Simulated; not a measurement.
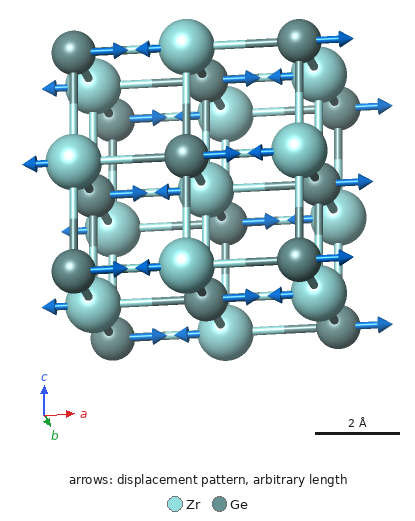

One vibrational mode of solid ZrGe (a generated structure) at the zone centre. The blue arrows give the relative displacements of the atoms. The picture is a ball-and-stick view of the conventional cell (4 times the calculation's cell), seen from a free direction. Lengths and directions refer to the drawn axes.

Computed with DFT PBE, scalar-relativistic, plane waves, PAW. Set-up: plane-wave cutoff 420 eV; k-point mesh 20 × 20 × 20; occupations fermi dirac; smearing width 0.15 eV; no spin polarisation.

The frequencies depend somewhat on the k-mesh and the smearing.

### Describe the mode and give its frequency.

This is the T₁u mode (triply degenerate; one member of the set is drawn) at 29.8 meV, the only optical level, infrared-active by symmetry. The Ge sublattice moves against the Zr sublattice, along a; the kinetic energy is shared as Ge 56 %, Zr 44 %. The crystal is a metal, so free carriers screen the infrared response.

Cost: the PBE phonon run behind this took 2.2 min (wall time) on one thread of Arm Neoverse V2, with a peak memory of 1.6 GiB. Command: `dft run input.yaml --threads 1 --pin off --max-ram 3072MiB --backend cpu --events-out ev --progress --plain --runs-dir out`. The host was shared with other jobs. The program was a development build.
